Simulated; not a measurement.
Given this structure, the input geometry of an electronic-structure calculation (not necessarily at equilibrium); the starting structure was generated, so it need not be a known form of this composition, written in its standard cell:

```
CELL_PARAMETERS angstrom
4.74800 0.00000 0.00000
-2.37400 4.11189 0.00000
0.00000 0.00000 2.63553
ATOMIC_POSITIONS crystal
W 0.00000 0.00000 0.00000
W 0.33333 0.66667 0.50000
W 0.66667 0.33333 0.50000
```

> What does the kinematic electron diffraction pattern along [001] look like at 300 kV (B = 0.5 Å²)?

The spots form a hexagonal net with both shortest vectors at d = 2.37 Å, 60.0° apart. They are 2 -1 0 and 1 1 0. The pattern has symmetry 6mm. Reflections such as 0 1 0, 1 -1 0, 1 0 0 are allowed by the space group alone, but for these atoms absent or too weak to see.

Strongest reflections with d > 0.80 Å, one of each family (|F|² from tabulated Gaussian fits of the electron scattering factors, times a small damping for the curvature of the Ewald sphere):

| hkl | d (Å) | I (strongest = 100) |
| --- | --- | --- |
| 2 -1 0 | 2.374 | 100 |
| 3 0 0 | 1.371 | 35 |
| 4 -2 0 | 1.187 | 25 |
| 5 -1 0 | 0.897 | 11 |

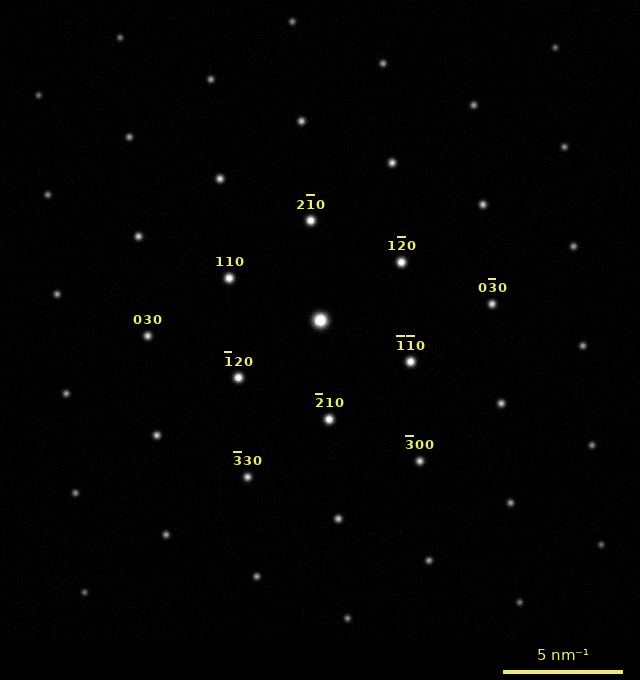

Calculated pattern, seen from the source side with [001] pointing towards the source.

Cost: the run behind this (3 atoms in its input) took 7.2 s of wall time on 2 threads of AMD EPYC 7R43 (Zen 3). The command was `dft run input.yaml --threads 2 --pin off --max-ram 5120MiB --backend cpu --events-out ev --progress --plain --runs-dir out`. The host was shared with other jobs. The program was a development build.
